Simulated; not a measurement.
Input

```
crystal:
  lattice:
    - [3.02465, 0.0, 0.0]
    - [-1.51232, 2.61942, 0.0]
    - [0.0, 0.0, 4.83839]
  atoms:
    - { symbol: Ti, position: [0.33333, 0.66667, 0.75933] }
    - { symbol: Ti, position: [0.66667, 0.33333, 0.24067] }
    - { symbol: C, position: [0.0, 0.0, 0.0] }
hamiltonian:
  xc: { exchange: pbe, correlation: pbe, exx: { coeff: 0.5, omega: 0.2 } }
  pseudopotentials: { kind: paw }
kpoints:
  mp_grid: { grid: [5, 5, 3] }
scf:
  occupations: { method: fermi_dirac, width: 0.05 }
output:
  forces: true
  stress: true
  eigenvalues: true
  write_density: true
  write_potential: true
  elf: true
  volumetric_format: npy
```

Below, planes, directions and counts refer to the conventional cell (a = 3.02 Å, b = 3.02 Å, c = 4.84 Å, α = 90.00°, β = 90.00°, γ = 120.00°).

Space group P-3m1; a generated structure, not necessarily the stable one; not relaxed (largest force 0.5 eV/Å).

Level of theory: Kohn-Sham DFT of a periodic cell, HSE06 form with a typed share of exact exchange, built-in PAW.

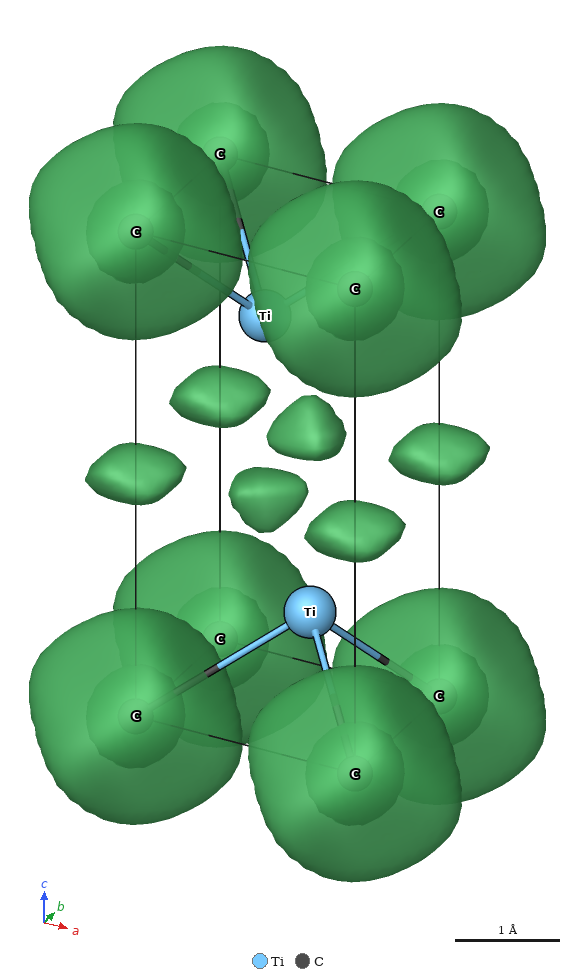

Ti2C. Isosurface of the ELF at 0.65 (green), seen slightly off an axis. Core shells and regions of very low density are left out. Sticks mark near contacts.

**Identify the bonds, lone pairs and shells in this picture.**

At this value the surface marks out one region wrapped around C (its valence shell) and three pockets between the atoms, centred on no nucleus (multi-centre or interstitial), counted in one cell of 3 atoms. Any copies at cell faces, edges or corners count once. Along the contacts the grid gives the following. Ti–C (2.10 Å): the ELF peaks at about 0.80 in the valence shell of C, 0.7 Å from its nucleus, and is about 0.30 at the midpoint. Ti–Ti (2.91 Å): the ELF is about 0.20 at the midpoint (no localised pair shows between them).

**Metal or insulator at this level of theory?**

It has no gap at the Fermi level at this level of theory.

Run time: the run behind this (3 atoms in its input) took 16 s of wall time on one NVIDIA H100 GPU, with 2 threads of AMD EPYC 7R13 (Zen 3). The host was shared, so the time is rough. The program was a development build.
